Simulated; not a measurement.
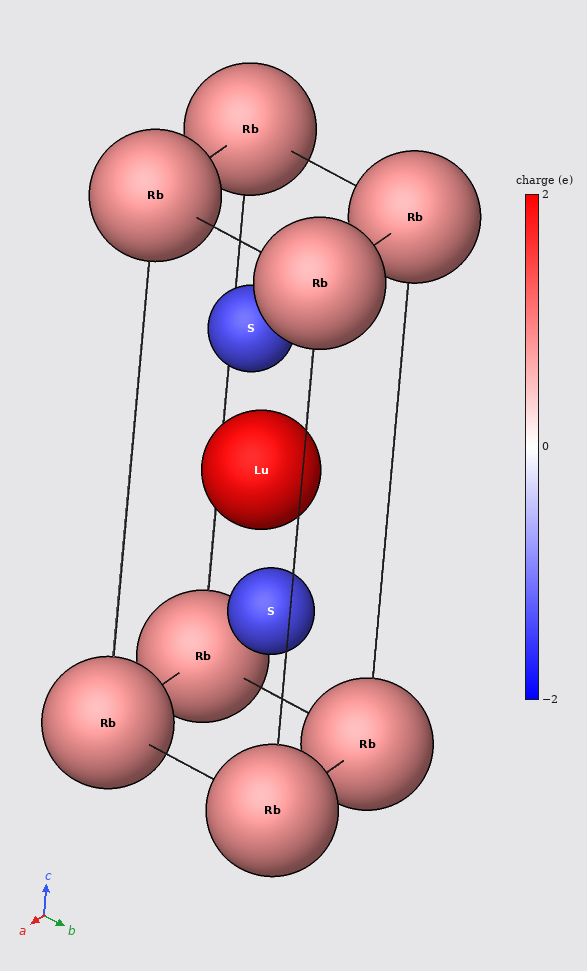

This spheres-only model is shown slightly off an axis. Thin lines show the simulation cell, with boundary atoms drawn in all their periodic places. The atoms of this RbLuS₂ cell are coloured by their Bader charge.

Level of theory and settings: DFT, PAW plane waves, PBE, a kinetic-energy cutoff of 420 eV, k-point mesh 7×7×7, Gaussian smearing of 0.24 eV, no spin polarisation.

Question: Give the charges by element.

Answer: Most positive: Lu; most negative: S. Charges: about Rb +0.8 e; Lu +1.9 e; S -1.4 e. The transfer is large, as in an ionic solid.

Its origin is a generated cell, made by putting these elements into a known structure type (the compound may or may not exist in this form). The final geometry of a relaxation with DFT, PAW plane waves, PBE is shown.

Time and hardware: the run behind this (4 atoms in its input) needed 49 s of wall time on 2 threads (processor not recorded). The program was a development build.
